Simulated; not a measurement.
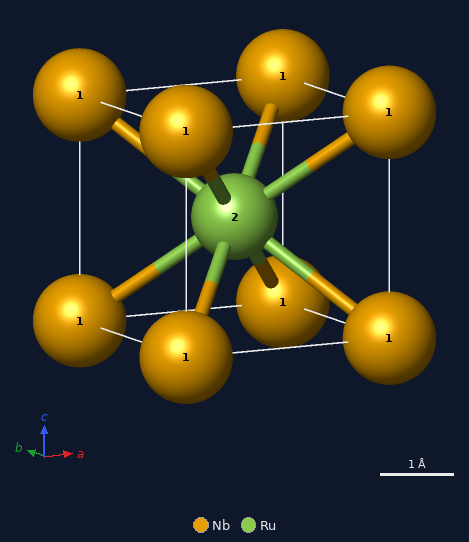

The structure (ball-and-stick view of the cell of the calculation, seen slightly off an axis; atoms are numbered from 1 in the order of the input). Near neighbours in the crystal (not all of them lie inside the picture): Nb has 8 Ru at 2.75 Å; Ru has 8 Nb at 2.75 Å.

# Band-structure calculation of NbRu

The run: band-structure calculation of NbRu (Pm-3m, 2 atoms in the cell). Method and program: DFT, PBE, all-electron LAPW, scalar-relativistic, no spin polarisation.

Figures and captions count atoms from 1; the log counts them from 0 in places.

## Output
```
Nb: projections on atomic orbitals take those of the free atom 1s2 2s2 2p6 3s2 3p6 3d10 4s2 4p6 4d4 5s1, of charge +0.00 (hamiltonian.pseudopotentials.projection_atoms)
Ru: projections on atomic orbitals take those of the free atom 1s2 2s2 2p6 3s2 3p6 3d10 4s2 4p6 4d7 5s1, of charge +0.00 (hamiltonian.pseudopotentials.projection_atoms)
LAPW: plane waves up to 8.380 Å⁻¹, error target 5.0e-4 eV per atom; small_component_spin mean_spin; Nb in spheres of 1.348 Å, 29 of its electrons in bands, Dirac shells []; Ru in spheres of 1.400 Å, 26 of its electrons in bands, Dirac shells [] (how accurate: hamiltonian.pseudopotentials.lapw.basis_error, Limitations)
Engine: dft, aarch64-unknown-linux-gnu
Pseudopotentials: kind: all_electron
Pseudopotential: Nb, LAPW, valence charge 29, lapw/all_electron/scalar/gaussian/Nb, Koelling and Harmon's equation, gaussian nucleus
Pseudopotential: Ru, LAPW, valence charge 26, lapw/all_electron/scalar/gaussian/Ru, Koelling and Harmon's equation, gaussian nucleus
Functional definition: PBE
  parameter kappa = 0.804
  parameter beta = 0.06672455060314922
  exchange = pbe_x(kappa = kappa, mu = beta*pi^2/3)
  correlation = pbe_c(beta = beta)
Crystal: 2 atoms, lattice volume = 31.961 Å³
Basis set: ecut = 267.547358220901 eV, 305 PW (Γ), exchange–correlation at level 2
Bands: 33, of which v1, the nominal top of the filled ones, is band 28 counted from 1 (27 counted from 0)
Symmetry: 48 space group operations
Space group: Pm-3m (ITA 221), of the structure as read, at distance tolerance 3.2e-5 Å
k-points: 84 of 2197
Non-local potential: Nb, projectors of the file, none
Non-local potential: Ru, projectors of the file, none
Initial density: superposition of atomic densities (chi_scale 0.1, normalization cell, long waves kept (reshape's long-wave potential 0.00 eV rms))
Initial wavefunctions: plane waves of lowest kinetic energy (no species holds an atomic orbital)
Functional: x = pbe(κ = 0.804, μ = 0.2195149727645171), c = pbe(β = 0.06672455060314922)
iter 1 solved again at ethr=1.74e-3 eV; its pass at ethr=1.00e-1 eV (dr2=9.55e-1 eV) is discarded
SCF iter   1: F=—  HF=-227242.362682 eV  |F-HF|=—  |Δ(HF+E_count)|=         —  Δρ=5.37e-2  dr2=9.56e-1  ethr=1.74e-3  ⟨swp⟩=2.0  Hψ=17255  notcnv=0
preconditioner: auto → Kerker (q_TF=auto, 2.987 Å⁻¹)  [metal: Δε(μ)=0.031 eV  Ē_g=6.273 eV  σ=0.050 eV  W_gap=0.16  n_scr=18 (ndim 8)  ℏωp=23.7 eV  f_vac=0.000  D(μ)=3.13/eV (n_scr^D=32)]
SCF iter   2: F=—  HF=-227241.409248 eV  |F-HF|=—  |Δ(HF+E_count)|=   9.53e-1  Δρ=3.93e-2  dr2=9.12e-1  ethr=1.74e-3  ⟨swp⟩=2.0  Hψ=8307  notcnv=0
SCF iter   3: F=—  HF=-227241.693505 eV  |F-HF|=—  |Δ(HF+E_count)|=   2.84e-1  Δρ=4.76e-2  dr2=1.12e0  ethr=1.66e-3  ⟨swp⟩=2.0  Hψ=7645  notcnv=0  recentre
SCF iter   4: F=—  HF=-227241.257424 eV  |F-HF|=—  |Δ(HF+E_count)|=   4.36e-1  Δρ=1.61e-2  dr2=1.38e-1  ethr=1.66e-3  ⟨swp⟩=2.0  Hψ=7644  notcnv=0
iter 5 solved again at ethr=8.02e-6 eV; its pass at ethr=2.52e-4 eV (dr2=4.41e-3 eV) is discarded
SCF iter   5: F=—  HF=-227241.246652 eV  |F-HF|=—  |Δ(HF+E_count)|=         —  Δρ=3.72e-3  dr2=4.40e-3  ethr=8.02e-6  ⟨swp⟩=2.0  Hψ=14092  notcnv=0
the basis was enlarged: its passes take 370.2 KiB over the memory plan, 1 of 1 planned eigensolver slots
SCF iter   6: F=—  HF=-227241.248146 eV  |F-HF|=—  |Δ(HF+E_count)|=   1.49e-3  Δρ=1.69e-3  dr2=1.76e-3  ethr=8.00e-6  ⟨swp⟩=2.0  Hψ=8351  notcnv=0
SCF iter   7: F=—  HF=-227241.247929 eV  |F-HF|=—  |Δ(HF+E_count)|=   2.17e-4  Δρ=5.69e-4  dr2=1.89e-4  ethr=3.20e-6  ⟨swp⟩=2.0  Hψ=8351  notcnv=0
SCF iter   8: F=—  HF=-227241.247903 eV  |F-HF|=—  |Δ(HF+E_count)|=   2.64e-5  Δρ=9.66e-5  dr2=5.05e-6  ethr=3.44e-7  ⟨swp⟩=2.0  Hψ=8351  notcnv=0
SCF iter   9: F=—  HF=-227241.247902 eV  |F-HF|=—  |Δ(HF+E_count)|=   1.34e-6  Δρ=2.41e-5  dr2=2.22e-7  ethr=9.18e-9  ⟨swp⟩=2.0  Hψ=8351  notcnv=0
SCF iter  10: F=-227241.247902 eV  HF=-227241.247902 eV  |F-HF|=1.32e-7  |Δ(HF+E_count)|=   3.25e-8  Δρ=1.37e-5  dr2=9.73e-8  ethr=4.04e-10  ⟨swp⟩=2.0  Hψ=8351  notcnv=0
SCF 1 converged in 10 iterations: F = -227241.247902 eV  dr2 = 9.73e-8
```

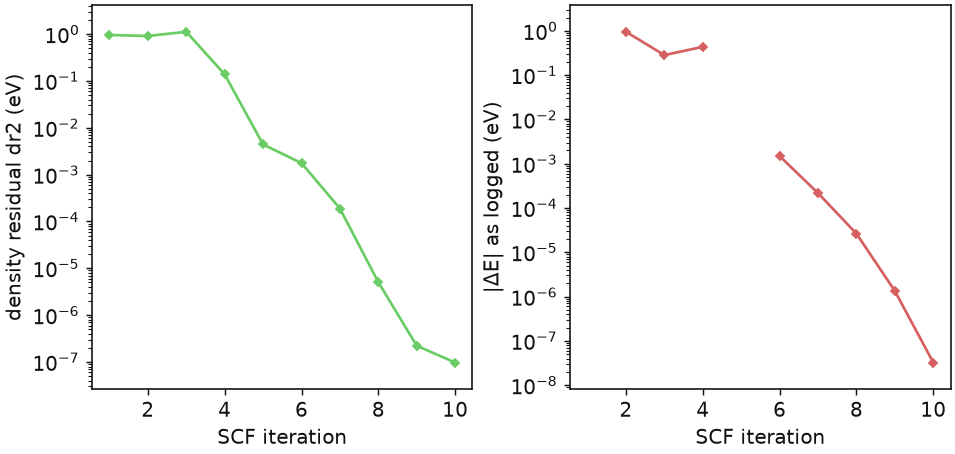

Convergence of the self-consistent field: density residual dr2 and size of the energy change against the SCF iteration. The residual falls almost steadily, with no more than small rises.

```
NSCF: frozen V_eff on 99 k-points
SCF converged after 10 iterations
Free energy (F): -227241.247902 eV
Harris-Foulkes:  -227241.247902 eV  (|F-HF|=1.32e-7)
Internal energy: -227241.220956 eV  (E = F + TS)
E sigma→0 (E₀):  -227241.234429 eV
Entropy (-TS):   -0.026945 eV (-13.473 meV/atom)
Fermi energy:    22.924201 eV
--- Per-component energies (eV) ---
  E_band       = -6185.067844
  E_kinetic    = 235752.737519
  E_xc         = -6881.328694
  E_electrostatic = -456112.629781  (all electrons and nuclei)
  E_smearing   = -0.026945  (= −TS)
  E_closure    = 0.000000  (closes the sum)
  E_atoms      = -227221.492013  (free atoms, spherical and without spin; not in F)
  Σ components = -227241.247902   (vs F -227241.247902, Δ=0.00e0)
  Basis errors (estimates in eV, not in F): energy 1.2e-4 per atom: plane waves 9.8e-5 (5.1e-5 summed), levels above the bands 1.3e-74, relativity 4.3e-8, radial functions 2.2e-5, core shells 6.6e-7; eigenvalues (radial functions only) 9.5e-7; not estimated: angular momenta, meshes, grids; target (lapw.basis_error) 5.0e-4; muffin-tin radii Nb 1.348 Å, Ru 1.400 Å
--- Forces (eV/Å), atoms counted from 1 ---
  atom   1  Nb    -0.00000000     0.00000000     0.00000000
  atom   2  Ru    -0.00000000     0.00000000     0.00000000
  max |Σ_I F_I| component: 6.38e-30 eV/Å
--- Stress (GPa, compression-positive) ---
       -0.029486       0.000000       0.000000
        0.000000      -0.029486       0.000000
        0.000000       0.000000      -0.029486
  P = ⅓ Tr σ = -0.0295 GPa (-0.295 kbar)
--- Band table (eV; the first three rows and the last of 84) ---
  k-point 0: bands = ["-321.0000", "-321.0000", "-321.0000", "-247.0043", "-247.0043", "-246.9688", "-246.9688", "-246.9688", "-170.5889", "-170.5889", "-170.5837", "-170.5837", "-170.5837", "-50.1745", "-32.6609", "-20.1466", "-20.1466", "-20.1466", "-8.5375", "-8.5375", "-8.5375", "15.3516", "17.2135", "17.2135", "20.6269", "20.6269", "20.6269", "23.7492", "23.7492", "26.3164", "26.3164", "26.3164", "31.2852"]
  k-point 1: bands = ["-321.0000", "-321.0000", "-321.0000", "-247.0043", "-247.0043", "-246.9688", "-246.9688", "-246.9688", "-170.5889", "-170.5889", "-170.5837", "-170.5837", "-170.5837", "-50.1741", "-32.6595", "-20.1517", "-20.1457", "-20.1457", "-8.5612", "-8.5372", "-8.5372", "15.4783", "17.2765", "17.3158", "20.6175", "20.6175", "20.6692", "23.6071", "23.8013", "25.9728", "25.9728", "26.2312", "30.9035"]
  k-point 2: bands = ["-321.0000", "-321.0000", "-321.0000", "-247.0043", "-247.0043", "-246.9688", "-246.9688", "-246.9688", "-170.5889", "-170.5889", "-170.5837", "-170.5837", "-170.5837", "-50.1729", "-32.6556", "-20.1657", "-20.1434", "-20.1434", "-8.6263", "-8.5362", "-8.5362", "15.8461", "17.4638", "17.6045", "20.5974", "20.5974", "20.7925", "23.2076", "23.9450", "25.2105", "25.2105", "25.9912", "29.9640"]
  k-point 83: bands = ["-321.0000", "-321.0000", "-321.0000", "-247.0043", "-247.0043", "-246.9688", "-246.9688", "-246.9688", "-170.5889", "-170.5889", "-170.5837", "-170.5837", "-170.5837", "-50.1539", "-32.5714", "-20.2261", "-20.2255", "-20.2255", "-8.8547", "-8.8547", "-8.8526", "19.2471", "19.4172", "19.4172", "20.0790", "20.0790", "20.1705", "22.7817", "22.7817", "26.1936", "26.1936", "30.1687", "31.9757"]
--- Löwdin populations: 2 sites ---
  site symbol       q [e]
     0     Nb     40.8652
     1     Ru     43.9825
  spilling = 0.001792 (of n_electrons = 85.000000)
```

## File populations.tsv
```
# site	symbol	l	j	q
# orbitals = lowdin
# n_electrons = 85.000000
# spilling = 0.001792
# projection_atom_Nb: 1s2 2s2 2p6 3s2 3p6 3d10 4s2 4p6 4d4 5s1
# projection_atom_Ru: 1s2 2s2 2p6 3s2 3p6 3d10 4s2 4p6 4d7 5s1
0	Nb	0_1S	-	1.999996
0	Nb	0_2S	-	1.999832
0	Nb	0_3S	-	1.997024
0	Nb	0_4S	-	1.944128
0	Nb	0_5S	-	0.780095
0	Nb	1_2P	-	6.000000
0	Nb	1_3P	-	5.999938
0	Nb	1_4P	-	5.988819
0	Nb	2_3D	-	9.999973
0	Nb	2_4D	-	4.155348
1	Ru	0_1S	-	1.999995
1	Ru	0_2S	-	1.999798
1	Ru	0_3S	-	1.996672
1	Ru	0_4S	-	1.947539
1	Ru	0_5S	-	0.754493
1	Ru	1_2P	-	5.999999
1	Ru	1_3P	-	5.999900
1	Ru	1_4P	-	5.985757
1	Ru	2_3D	-	9.999982
1	Ru	2_4D	-	7.298393
```

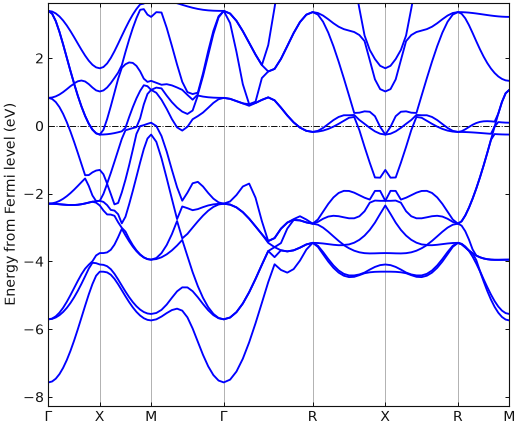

Band structure along Γ–X–M–Γ–R–X–R–M, with energies from the Fermi level. Bands cross the Fermi level: a metal at this level of theory.

This output came from the following input.

## Input file
```yaml
crystal:
  lattice:
    - [3.1735155293, 0.0, 0.0]
    - [0.0, 3.1735155293, 0.0]
    - [0.0, 0.0, 3.1735155293]
  atoms:
    - { symbol: Nb, position: [0.0, 0.0, 0.0] }
    - { symbol: Ru, position: [0.5, 0.5, 0.5] }
kpoints:
  mp_grid: { grid: [13, 13, 13] }
  band_path:
    path:
      - [0.0, 0.0, 0.0]
      - [0.0, 0.5, 0.0]
      - [0.5, 0.5, 0.0]
      - [0.0, 0.0, 0.0]
      - [0.5, 0.5, 0.5]
      - [0.0, 0.5, 0.0]
      - [0.5, 0.5, 0.5]
      - [0.5, 0.5, 0.0]
    npoints: 14
scf:
  occupations: { method: fermi_dirac, width: 0.05 }
hamiltonian:
  xc: pbe
  pseudopotentials: { kind: all_electron, lapw: { basis_error: 0.0005 } }
output:
  forces: true
  stress: true
  eigenvalues: true
  populations: true
```

Launch command:
```bash
dft run input.yaml --threads 1 --pin off --max-ram 2048MiB --backend cpu --events-out ev --progress --plain --runs-dir out
```

## Results in brief

```tsv
quantity	value
outcome	converged
space group (tolerance 0.01 Å)	Pm-3m (221)
electrons in bands	55
free energy	−227241.2479 eV
Fermi energy	22.924 eV
pressure	−0.03 GPa
electronic character	metal
largest force (length of the vector)	under 0.001 eV/Å
hardware	1 thread of Arm Neoverse V1, 24 GiB of memory available, shared host
wall time	46 s
peak memory	0.48 GiB
```
